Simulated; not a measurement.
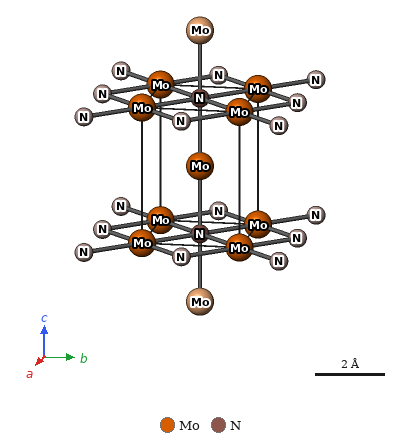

Fig. 1: The structure as given in the input (ball-and-stick view of the cell of the calculation, seen slightly off an axis; neighbours outside the cell are drawn fainter). An atom can appear more than once, as a periodic image. Near neighbours in the periodic cell (some may lie outside the picture): Mo has 4 N at 2.04 Å; Mo has 2 N at 2.02 Å; N has 6 Mo at 2.02 to 2.04 Å.

# Run report: Mo2N, geometry relaxation

Mo2N (3 atoms in the cell), computed with DFT PBE, scalar-relativistic, plane waves, PAW, no spin polarisation.

The structure was made by a generator, so it may or may not be a known phase.

### Output
```
Engine: dft, aarch64-unknown-linux-gnu
Pseudopotentials: kind: paw
Pseudopotential: Mo, paw, valence charge 14, recommended cutoff 420 eV (normal), Mo.paw
Pseudopotential: N, paw, valence charge 5, recommended cutoff 420 eV (normal), N.paw
Functional definition: PBE
  parameter kappa = 0.804
  parameter beta = 0.06672455060314922
  exchange = pbe_x(kappa = kappa, mu = beta*pi^2/3)
  correlation = pbe_c(beta = beta)
Crystal: 3 atoms, lattice volume = 33.587 Å³
Basis set: ecut = 420 eV, 657 PW (Γ), exchange–correlation on 40×40×60 points (8 copies of the dense FFT grid, shifted against one another)
Bands: 21, of which v1, the nominal top of the filled ones, is band 17 counted from 1 (16 counted from 0)
Symmetry: 16 space group operations
Space group: P4/mmm (ITA 123), of the structure as read, at distance tolerance 3.2e-5 Å
k-points: 315 of 3072
Non-local potential: Mo, projectors of the file, l = 0: 3, l = 1: 2, l = 2: 2, l = 3: 1
Non-local potential: N, projectors of the file, l = 0: 2, l = 1: 2, l = 2: 1
PAW form: soft (Blöchl's): semilocal exchange-correlation on the pseudo side does not see the compensation charge
PAW one-centre angular grid: Mo, 590 points (default); XC on 64 Gauss nodes
PAW one-centre angular grid: N, 110 points (default); XC on 64 Gauss nodes
Initial density: superposition of atomic densities (neutral atoms: chi_scale 0, normalization atom), corrected by the library's trained network
Initial wavefunctions: pseudopotential atomic-orbital guess
Functional: x = pbe(κ = 0.804, μ = 0.2195149727645171), c = pbe(β = 0.06672455060314922)
SCF iter   1: F=—  HF=-10296.385984 eV  |F-HF|=—  |Δ(HF+E_count)|=         —  Δρ=1.63e-2  dr2=1.73e-1  ethr=1.77e-3  ⟨swp⟩=5.2  Hψ=30206  notcnv=0
preconditioner: auto → Kerker (q_TF=auto, 2.720 Å⁻¹)  [metal: Δε(μ)=0.007 eV  Ē_g=7.994 eV  σ=0.100 eV  W_gap=0.04  n_scr=14 (ndim 8)  ℏωp=26.4 eV  f_vac=0.000  D(μ)=1.57/eV (n_scr^D=14)]
SCF iter   2: F=—  HF=-10296.370883 eV  |F-HF|=—  |Δ(HF+E_count)|=   1.51e-2  Δρ=8.22e-3  dr2=4.67e-2  ethr=5.25e-4  ⟨swp⟩=1.0  Hψ=9135  notcnv=0  defer=1
SCF iter   3: F=—  HF=-10296.365774 eV  |F-HF|=—  |Δ(HF+E_count)|=   5.11e-3  Δρ=1.18e-3  dr2=4.99e-4  ethr=1.41e-4  ⟨swp⟩=1.4  Hψ=6671  notcnv=0  defer=1
SCF iter   4: F=—  HF=-10296.365637 eV  |F-HF|=—  |Δ(HF+E_count)|=   1.36e-4  Δρ=2.78e-4  dr2=4.94e-5  ethr=1.51e-6  ⟨swp⟩=2.8  Hψ=11752  notcnv=0  defer=1
SCF iter   5: F=—  HF=-10296.365719 eV  |F-HF|=—  |Δ(HF+E_count)|=   8.17e-5  Δρ=5.43e-5  dr2=8.27e-7  ethr=1.50e-7  ⟨swp⟩=1.7  Hψ=7035  notcnv=0  defer=8
SCF iter   6: F=-10296.365719 eV  HF=-10296.365719 eV  |F-HF|=1.31e-8  |Δ(HF+E_count)|=   8.53e-8  Δρ=1.10e-5  dr2=3.07e-8  ethr=3.03e-10  ⟨swp⟩=10.6  Hψ=45941  notcnv=0
SCF 1 converged in 6 iterations: F = -10296.365719 eV  dr2 = 3.07e-8
  greatest PAW one-centre occupation: 0.998 electrons in one spin orbital (limit 2), on the Mo atom at site 0 (counted from 0), in its partial waves of l = 0
relax step   1: F+E_penalty+E_count = -10296.36571911 eV  Δ(F+E_penalty+E_count) = +0.000e0 eV  max|allowed force component| = 1.196e-29 eV/Å  Δτ_max = 0.0000 Å  P = +35.369 GPa  Ω = 33.587 Å³  fix = [volume]  reactions: volume +35.369 GPa  (6 SCF iters, dr2 threshold 1.00e-7 eV, accepted)
Initial density: handed on by an earlier stage of this run
Initial wavefunctions: those handed on with the density
iter 1 solved again at ethr=1.37e-8 eV; its pass at ethr=3.10e-3 eV (dr2=4.53e-6 eV) is discarded
SCF iter   1: F=—  HF=-10296.365654 eV  |F-HF|=—  |Δ(HF+E_count)|=         —  Δρ=1.29e-4  dr2=5.12e-6  ethr=1.37e-8  ⟨swp⟩=2.5  Hψ=38361  notcnv=0
preconditioner: auto → Kerker (q_TF=auto, 2.720 Å⁻¹)  [metal: Δε(μ)=0.005 eV  Ē_g=7.991 eV  σ=0.100 eV  W_gap=0.03  n_scr=14 (ndim 8)  ℏωp=26.4 eV  f_vac=0.000  D(μ)=1.61/eV (n_scr^D=14)]
SCF iter   2: F=—  HF=-10296.365740 eV  |F-HF|=—  |Δ(HF+E_count)|=   8.61e-5  Δρ=6.90e-5  dr2=1.64e-6  ethr=1.37e-8  ⟨swp⟩=2.0  Hψ=7020  notcnv=0
iter 3 did not close the SCF: its close was put off for the readings that it lacked (scf_convergence_deferred on its scf_iter line)
SCF iter   3: F=-10296.365739 eV  HF=-10296.365739 eV  |F-HF|=3.20e-8  |Δ(HF+E_count)|=   3.55e-7  Δρ=1.03e-5  dr2=4.34e-8  ethr=4.97e-9  ⟨swp⟩=1.2  Hψ=6797  notcnv=0
iter 4 did not close the SCF: its close was put off for the readings that it lacked (scf_convergence_deferred on its scf_iter line)
SCF iter   4: F=-10296.365739 eV  HF=-10296.365739 eV  |F-HF|=1.62e-9  |Δ(HF+E_count)|=   1.15e-8  Δρ=3.53e-6  dr2=3.21e-9  ethr=1.32e-10  ⟨swp⟩=2.0  Hψ=8083  notcnv=0
iter 5 did not close the SCF: its close was put off for the readings that it lacked (scf_convergence_deferred on its scf_iter line)
SCF iter   5: F=-10296.365739 eV  HF=-10296.365739 eV  |F-HF|=1.11e-10  |Δ(HF+E_count)|=  2.18e-10  Δρ=8.33e-7  dr2=1.63e-10  ethr=9.73e-12  ⟨swp⟩=2.1  Hψ=9284  notcnv=0
SCF iter   6: F=-10296.365739 eV  HF=-10296.365739 eV  |F-HF|=1.82e-12  |Δ(HF+E_count)|=  2.73e-11  Δρ=1.75e-7  dr2=6.37e-12  ethr=1.00e-12  ⟨swp⟩=4.6  Hψ=30304  notcnv=0
SCF 2 converged in 6 iterations: F = -10296.365739 eV  dr2 = 6.37e-12
relax step   2: F+E_penalty+E_count = -10296.36573932 eV  Δ(F+E_penalty+E_count) = -2.021e-5 eV  max|allowed force component| = 7.783e-29 eV/Å  Δτ_max = 0.0000 Å  P = +35.363 GPa  Ω = 33.587 Å³  energy of the carried Pulay correction = -1.341e-7 eV  fix = [volume]  reactions: volume +35.363 GPa  (6 SCF iters, dr2 threshold 2.69e-7 eV, accepted)
Initial wavefunctions: pseudopotential atomic-orbital guess (no wavefunctions were taken with the density)
iter 1 solved again at ethr=3.84e-8 eV; its pass at ethr=3.10e-3 eV (dr2=1.27e-5 eV) is discarded
SCF iter   1: F=—  HF=-10296.365647 eV  |F-HF|=—  |Δ(HF+E_count)|=         —  Δρ=7.78e-6  dr2=8.78e-9  ethr=3.84e-8  ⟨swp⟩=3.2  Hψ=48457  notcnv=0
preconditioner: auto → Kerker (q_TF=auto, 2.720 Å⁻¹)  [metal: Δε(μ)=0.004 eV  Ē_g=7.991 eV  σ=0.100 eV  W_gap=0.02  n_scr=14 (ndim 8)  ℏωp=26.4 eV  f_vac=0.000  D(μ)=1.61/eV (n_scr^D=14)]
SCF iter   2: F=—  HF=-10296.365734 eV  |F-HF|=—  |Δ(HF+E_count)|=   8.64e-5  Δρ=3.84e-6  dr2=1.83e-9  ethr=2.66e-11  ⟨swp⟩=3.0  Hψ=15035  notcnv=0
SCF iter   3: F=—  HF=-10296.365734 eV  |F-HF|=—  |Δ(HF+E_count)|=  2.73e-10  Δρ=2.69e-6  dr2=8.43e-10  ethr=5.56e-12  ⟨swp⟩=1.0  Hψ=6615  notcnv=0
iter 4 did not close the SCF: its close was put off for the readings that it lacked (scf_convergence_deferred on its scf_iter line)
SCF iter   4: F=-10296.365734 eV  HF=-10296.365734 eV  |F-HF|=5.46e-12  |Δ(HF+E_count)|=  3.35e-10  Δρ=5.81e-7  dr2=4.67e-11  ethr=2.55e-12  ⟨swp⟩=2.0  Hψ=7708  notcnv=0
iter 5 did not close the SCF: its close was put off for the readings that it lacked (scf_convergence_deferred on its scf_iter line)
SCF iter   5: F=-10296.365734 eV  HF=-10296.365734 eV  |F-HF|=3.64e-12  |Δ(HF+E_count)|=  1.09e-11  Δρ=2.23e-7  dr2=8.71e-12  ethr=1.00e-12  ⟨swp⟩=1.0  Hψ=6615  notcnv=0
iter 6 did not close the SCF: its close was put off for the readings that it lacked (scf_convergence_deferred on its scf_iter line)
SCF iter   6: F=-10296.365734 eV  HF=-10296.365734 eV  |F-HF|=0.00e0  |Δ(HF+E_count)|=  1.82e-12  Δρ=1.78e-7  dr2=4.57e-12  ethr=1.00e-12  ⟨swp⟩=1.0  Hψ=6615  notcnv=0
iter 7 did not close the SCF: its close was put off for the readings that it lacked (scf_convergence_deferred on its scf_iter line)
SCF iter   7: F=-10296.365734 eV  HF=-10296.365734 eV  |F-HF|=0.00e0  |Δ(HF+E_count)|=  1.82e-12  Δρ=8.65e-8  dr2=9.96e-13  ethr=1.00e-12  ⟨swp⟩=1.0  Hψ=6615  notcnv=0
SCF iter   8: F=-10296.365734 eV  HF=-10296.365734 eV  |F-HF|=0.00e0  |Δ(HF+E_count)|=  1.82e-12  Δρ=3.35e-8  dr2=1.69e-13  ethr=1.00e-12  ⟨swp⟩=3.0  Hψ=22743  notcnv=0
SCF 3 converged in 8 iterations: F = -10296.365734 eV  dr2 = 1.69e-13
relax step   3: F+E_penalty+E_count = -10296.36573391 eV  Δ(F+E_penalty+E_count) = +5.419e-6 eV  max|allowed force component| = 2.945e-29 eV/Å  Δτ_max = 0.0000 Å  P = +35.363 GPa  Ω = 33.587 Å³  fix = [volume]  reactions: volume +35.363 GPa  stress off target by 8.45e-3 GPa on what of the cell is left free  SCF on the basis re-selected at this cell (its energy is not comparable with the rows above)  (8 SCF iters)
```

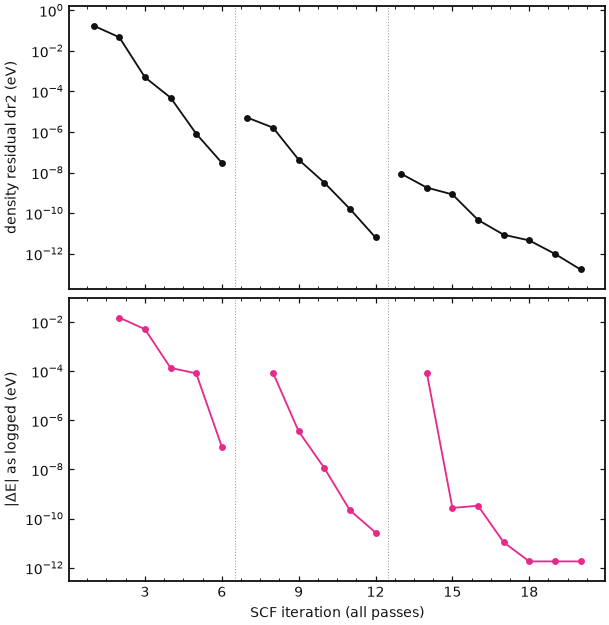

Fig. 2: Convergence of the self-consistent field: density residual dr2 and size of the energy change against the SCF iteration. The dotted lines part the SCF passes of the relaxation: geometry steps, rejected trials and re-solves on a re-selected basis. The passes take 6, 6 and 8 iterations.

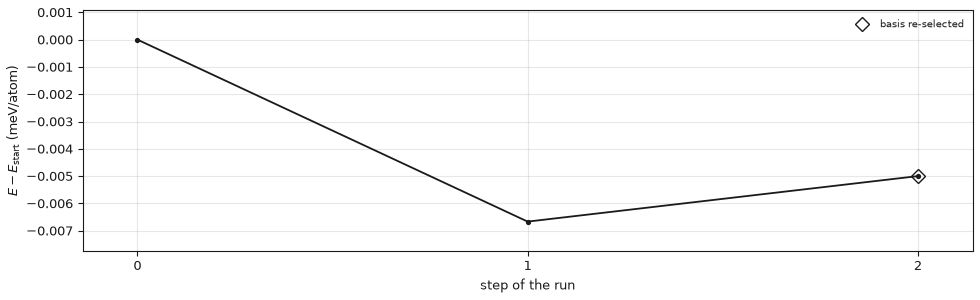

Fig. 3: Progress of the relaxation, step by step (the first geometry is step 0 here and step 1 in the log). Over 1 geometry step the energy falls by next to nothing (0.0 meV per atom). All forces vanish by symmetry, so only the cell relaxes. The pressure goes from 35.37 to 35.36 GPa. The atoms keep their places relative to the cell (all moves are under 0.005 Å). The space group stays P4/mmm (No. 123). A last SCF at the same geometry on a re-selected plane-wave basis shifts the energy by +0.0 meV per atom. (Atoms are counted from 1 in the order of the input.)

```
basis re-selected at this cell: Δ(F+E_penalty+E_count) = +5.419e-6 eV, ΔP = +0.000 GPa vs the last step (what re-selecting the basis moved, of the pressure what is left beyond the Pulay correction that the steps carried, after the strain that the cell walked since its last selection, with what the two solves' SCF thresholds leave and, on support functions, any second-order correction that the steps lacked; it is no measure of the basis error at this ecutwfc). This SCF's stress stands 8.45e-3 GPa from its target on what of the cell is left free (relax.cell.stress_tol is 1.00e-1 GPa) and its largest allowed force component is 2.95e-29 eV/Å (relax.f_tol is 1.00e-2 eV/Å): within both
SCF converged after 8 iterations
Free energy (F): -10296.365734 eV
Harris-Foulkes:  -10296.365734 eV  (|F-HF|=0.00e0)
Internal energy: -10296.357700 eV  (E = F + TS)
E sigma→0 (E₀):  -10296.361717 eV
Entropy (-TS):   -0.008034 eV (-2.678 meV/atom)
Fermi energy:    22.565948 eV
--- Per-component energies (eV) ---
  E_band       = -29.514624
  E_kinetic    = 1027.726950
  E_local      = -1636.896664  (includes V_loc(G=0)·N_el)
  E_nonlocal   = 331.917228
  E_hartree    = 548.089606
  E_xc         = -431.312673
  E_vxc        = -540.297116  (∫ρ·V_xc dr)
  E_paw        = -6530.813944  (= ΣΔE_a)
  E_vpaw       = -308.144432  (= ΣTr[D̂ρ^β])
  E_aug_tail   = 0.000198  (compensation charges beyond the density's cutoff)
  E_ewald      = -3605.068401
  E_smearing   = -0.008034  (= −TS)
  E_closure    = 0.000000  (closes the sum)
  Σ components = -10296.365734   (vs F -10296.365734, Δ=0.00e0)
--- Forces (eV/Å), atoms counted from 1 ---
  atom   1  Mo     0.00000000    -0.00000000     0.00000000
  atom   2  Mo     0.00000000     0.00000000     0.00000000
  atom   3  N      0.00000000     0.00000000     0.00000000
  max |Σ_I F_I| component: 6.31e-29 eV/Å
--- Stress (GPa, compression-positive) ---
       35.367543       0.000000       0.000000
        0.000000      35.367543       0.000000
        0.000000       0.000000      35.354861
  P = ⅓ Tr σ = 35.3633 GPa (353.633 kbar)
--- Band table (eV; the first three rows and the last of 315) ---
  k-point 0: bands = ["-39.2364", "-38.6571", "-13.6677", "-13.3591", "-13.3591", "-12.4753", "-12.3222", "-12.3222", "3.9762", "16.2356", "16.7810", "17.5855", "18.6070", "18.6070", "20.4830", "20.4830", "20.6908", "22.2687", "22.8088", "25.1653", "25.8516"]
  k-point 1: bands = ["-39.2343", "-38.6593", "-13.6519", "-13.3560", "-13.3560", "-12.4981", "-12.3256", "-12.3256", "4.0362", "16.2919", "16.8179", "17.3155", "18.5148", "18.5148", "20.6093", "20.6261", "20.6261", "22.2869", "22.8790", "25.1348", "25.7818"]
  k-point 2: bands = ["-39.2285", "-38.6655", "-13.6054", "-13.3475", "-13.3475", "-12.5635", "-12.3350", "-12.3350", "4.2055", "16.3087", "16.8087", "16.9257", "18.3088", "18.3088", "20.3834", "20.9786", "20.9786", "22.3386", "22.9247", "25.0500", "25.5888"]
  k-point 314: bands = ["-39.0540", "-38.5709", "-13.9350", "-13.9350", "-13.1473", "-12.8994", "-12.8994", "-12.8149", "5.2623", "14.8895", "16.0045", "16.0045", "18.8015", "19.3119", "19.3119", "22.8502", "23.1077", "23.1077", "25.2213", "26.2506", "26.7730"]
--- Relaxed structure (2 steps of the walk, 2 accepted, 1 SCFs on fresh bases) ---
  F+E_penalty+E_count = -10296.36573391 eV   max|allowed force component| = 2.945e-29 eV/Å   (the final SCF, on the basis selected at the relaxed cell)
  cell:  # Å, volume = 33.5869 Å³
    - [2.87954662599101, 5.372539775124503e-36, 0.0]
    - [5.372539775124503e-36, 2.87954662599101, 0.0]
    - [0.0, 0.0, 4.0506215694771806]
  atoms:
    - { symbol: Mo, position: [-6.530224267284296e-38, -1.0883707112140494e-38, 0.0] }
    - { symbol: Mo, position: [0.49999999999999994, 0.49999999999999994, 0.4999999999999999] }
    - { symbol: N, position: [0.49999999999999994, 0.49999999999999994, 0.0] }
```

### Trajectory as extended XYZ (Å, eV, eV/Å), 3 frames, from step=1 to step=3
```
3
Lattice="2.8801 0.0000 0.0000 0.0000 2.8801 0.0000 0.0000 0.0000 4.0490" Properties=species:S:1:pos:R:3:forces:R:3 step=1 energy=-10296.36572 pressure_GPa=35.37
Mo    0.0000    0.0000    0.0000    0.0000   0.0000   0.0000
Mo    1.4401    1.4401    2.0245    0.0000   0.0000   0.0000
N     1.4401    1.4401    0.0000    0.0000   0.0000   0.0000
3
Lattice="2.8795 0.0000 0.0000 0.0000 2.8795 0.0000 0.0000 0.0000 4.0506" Properties=species:S:1:pos:R:3:forces:R:3 step=2 energy=-10296.36574 pressure_GPa=35.36
Mo    0.0000    0.0000    0.0000    0.0000   0.0000   0.0000
Mo    1.4398    1.4398    2.0253    0.0000   0.0000   0.0000
N     1.4398    1.4398    0.0000    0.0000   0.0000   0.0000
3
Lattice="2.8795 0.0000 0.0000 0.0000 2.8795 0.0000 0.0000 0.0000 4.0506" Properties=species:S:1:pos:R:3:forces:R:3 step=3 energy=-10296.36573 pressure_GPa=35.36
Mo    0.0000    0.0000    0.0000    0.0000   0.0000   0.0000
Mo    1.4398    1.4398    2.0253    0.0000   0.0000   0.0000
N     1.4398    1.4398    0.0000    0.0000   0.0000   0.0000
```

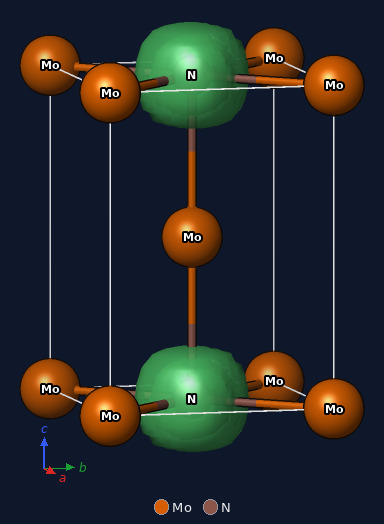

Fig. 4: Isosurface of the ELF at 0.75 (green), seen slightly off an axis. Only the valence region is drawn (cores and ρ < 0.01 e/Å³ removed). Sticks mark near contacts. The outline is the cell set on symmetry axes. Profiles from the grid: Mo–N (2.03 Å): the ELF peaks at about 0.80 in the valence shell of N, 0.6 Å from its nucleus, and drops to about 0.20 between the two atoms; a polar contact without a shared pair, in a metal. The plotted fields are those of the smooth pseudo-waves, so they aren't physical inside the PAW spheres.

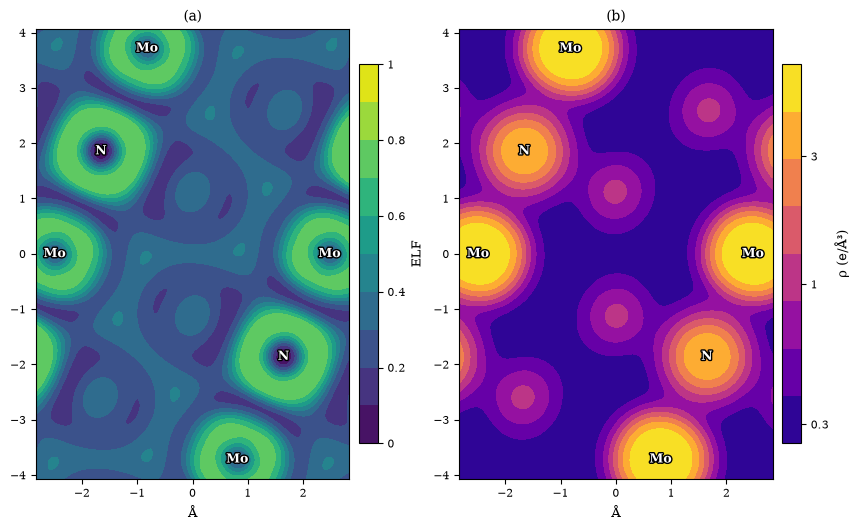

Fig. 5: (a) ELF; (b) valence electron density on the (111) plane of the conventional cell. Atoms in the plane: Mo and N. Mo–N (2.04 Å): the density is about 0.78 e/Å³ at the midpoint; the ELF peaks at about 0.80 in the valence shell of N, 0.6 Å from its nucleus, and drops to about 0.20 between the two atoms; no shared pair; the contact is polar. Away from the nuclei the density in this plane falls to 0.25 e/Å³ at its lowest. The strong features right at Mo lie inside the PAW spheres (semicore, d or f shells) and say nothing about bonding.

The run was set up as follows.

### The input
```yaml
crystal:
  lattice:
    - [2.8801322655, 0.0, 0.0]
    - [0.0, 2.8801322655, 0.0]
    - [0.0, 0.0, 4.0489744487]
  atoms:
    - { symbol: Mo, position: [0.0, 0.0, 0.0] }
    - { symbol: Mo, position: [0.5, 0.5, 0.5] }
    - { symbol: "N", position: [0.5, 0.5, 0.0] }
basis:
  ecutwfc: 420
kpoints:
  mp_grid: { grid: [16, 16, 12] }
hamiltonian:
  xc: pbe
scf:
  occupations: { method: gaussian, width: 0.1 }
output:
  forces: true
  stress: true
  eigenvalues: true
  write_density: true
  write_potential: true
  elf: true
  volumetric_format: npy
relax:
  adjacent_minimum: "off"
  f_tol: 0.01
  max_steps: 30
  cell: { stress_tol: 0.1, fix: [volume] }
```

Command:
```bash
dft run input.yaml --threads 1 --pin off --max-ram 3072MiB --backend cpu --events-out ev --progress --plain --runs-dir out
```

### Summary

- outcome: converged
- space group (tolerance 0.01 Å): P4/mmm (123)
- electrons treated: 33
- free energy: −10296.3657 eV
- Fermi energy: 22.566 eV
- gap on the k-point mesh: none (metallic)
- pressure: 35.36 GPa
- final volume: 33.59 Å³
- largest force (length of the vector) at the end: under 0.001 eV/Å
- final cell: a = 2.880 Å, b = 2.880 Å, c = 4.051 Å, α = 90.00°, β = 90.00°, γ = 90.00°
- hardware: 1 thread of Arm Neoverse V2, 128 GiB of memory available, shared host
- wall time: 37 s
- peak memory: 0.47 GiB

The cell holds an odd number of electrons but the run has no spin polarisation. The cell is under a pressure of 35 GPa at this level, so it is not at its volume of zero pressure.
